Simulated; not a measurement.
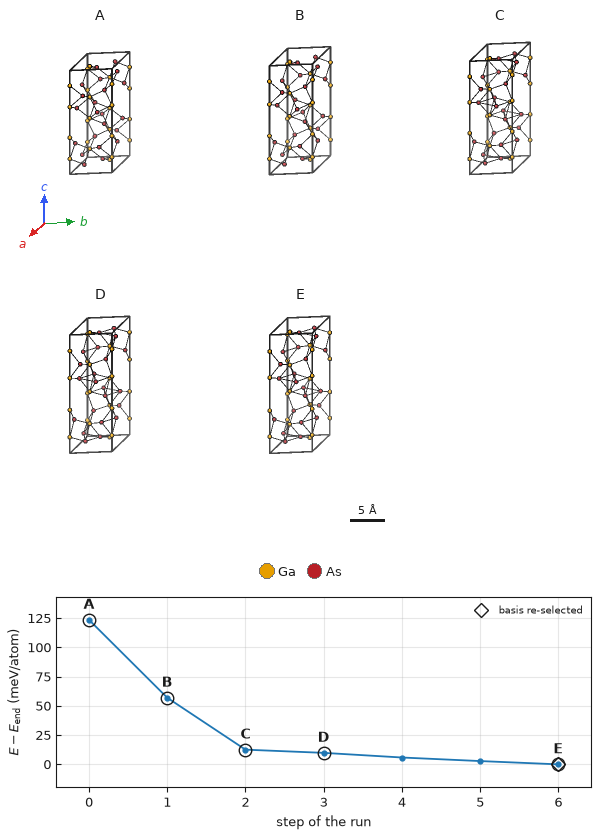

Frames of a relaxation of a crystal of Ga2As3 (built on the corundum_167 type) (coarse preliminary run), marked on the history of the run. Style: ball-and-stick. Shown: the conventional cell (3 times the calculation's cell), from a free direction. Lengths and directions refer to the drawn axes.

Case: corundum type (R-3c, No. 167).

Method: DFT PBE, scalar-relativistic, plane waves, PAW.

Input file:
```yaml
crystal:
  lattice:
    - [3.1582285983, 1.8234041314, 5.748450322]
    - [-3.1582285983, 1.8234041314, 5.748450322]
    - [0.0, -3.6468082629, 5.748450322]
  atoms:
    - { symbol: Ga, position: [0.85218, 0.85218, 0.85218] }
    - { symbol: Ga, position: [0.64782, 0.64782, 0.64782] }
    - { symbol: Ga, position: [0.14782, 0.14782, 0.14782] }
    - { symbol: Ga, position: [0.35218, 0.35218, 0.35218] }
    - { symbol: As, position: [0.05625, 0.44375, 0.75] }
    - { symbol: As, position: [0.75, 0.05625, 0.44375] }
    - { symbol: As, position: [0.44375, 0.75, 0.05625] }
    - { symbol: As, position: [0.94375, 0.55625, 0.25] }
    - { symbol: As, position: [0.25, 0.94375, 0.55625] }
    - { symbol: As, position: [0.55625, 0.25, 0.94375] }
basis:
  ecutwfc: 420
kpoints:
  mp_grid: { grid: [3, 3, 3] }
hamiltonian:
  xc: pbe
scf:
  occupations: { method: gaussian, width: 0.1 }
  lower_state_search: "off"
output:
  forces: true
  stress: true
  eigenvalues: true
relax:
  adjacent_minimum: "off"
  f_tol: 0.04
  max_steps: 70
  cell: { stress_tol: 0.4 }
```

Run as
```bash
dft run input.yaml --threads 1 --pin off --max-ram 2560MiB --backend cpu --events-out ev --progress --plain --runs-dir out
```

### What happens along the run?

Over 5 accepted moves (6 points after the start) the energy falls by 124 meV per atom. The largest force component goes from 0.37 to 0.023 eV/Å. Pressure: 8.01 GPa at the start and −0.01 GPa at the end. The SCF was repeated once at an unchanged geometry on a basis and grid sized afresh for the cell, which shifted the energy by 2.8 meV per atom at most. The largest moves relative to the cell, 0.33 Å, are those of As5, As6, As7, As8, As9 and As10. As10 goes along [−1 −1 0]. Largest moves by element: As 0.33 Å, Ga 0.16 Å. Cell: a = b 6.316 → 6.357 Å (+0.6 %), c 17.245 → 19.687 Å (+14.2 %). Volume +15.6 %. Near-neighbour distances that change, for instance: As5–As6 3.351 → 2.802 Å, Ga1–As10 2.462 → 2.652 Å, Ga1–As5 2.617 → 2.709 Å. Among the angles between lasting bonds that change: Ga3–As10–Ga4 84.7° → 106.7°, As8–Ga3–As9 79.6° → 62.3°, As5–Ga3–As9 164.2° → 150.3°. The space group stays R-3c (No. 167). Energy changes below include the shifts from bases selected anew. From step 0 to 1: As atoms move most (0.07 Å), volume +9.5 %, energy −66.6 meV per atom. From step 1 to 2: As atoms move most (0.20 Å), volume +2.1 %, energy −44.4 meV per atom. From step 2 to 3: As atoms move most (0.10 Å), volume +1.8 %, energy −2.7 meV per atom. From step 3 to 6: Ga atoms move most (0.08 Å), volume +1.6 %, energy −9.8 meV per atom.

| step | E − E(0), meV/atom | largest force component, eV/Å | pressure, GPa | volume, Å³/atom | note |
| --- | --- | --- | --- | --- | --- |
| 0 | 0.00 | 0.3733 | 8.01 | 19.862 |  |
| 1 | -66.61 | 0.4520 | 0.70 | 21.754 |  |
| 2 | -111.02 | 0.2538 | 0.42 | 22.210 |  |
| 3 | -113.76 | 0.1932 | 1.35 | 22.602 |  |
| 4 | -117.73 | 0.0554 | -1.41 | 23.563 |  |
| 5 | -120.78 | 0.0207 | -0.21 | 22.969 |  |
| 6 | -123.59 | 0.0231 | -0.01 | 22.969 | same geometry, new basis |

Cost: the PBE cell relaxation behind this (10 atoms in its input) took 31 s of wall time on one thread of Intel Xeon 6975P-C (Granite Rapids), with a peak memory of 0.61 GiB. The host was shared with other jobs. The program was a development build.
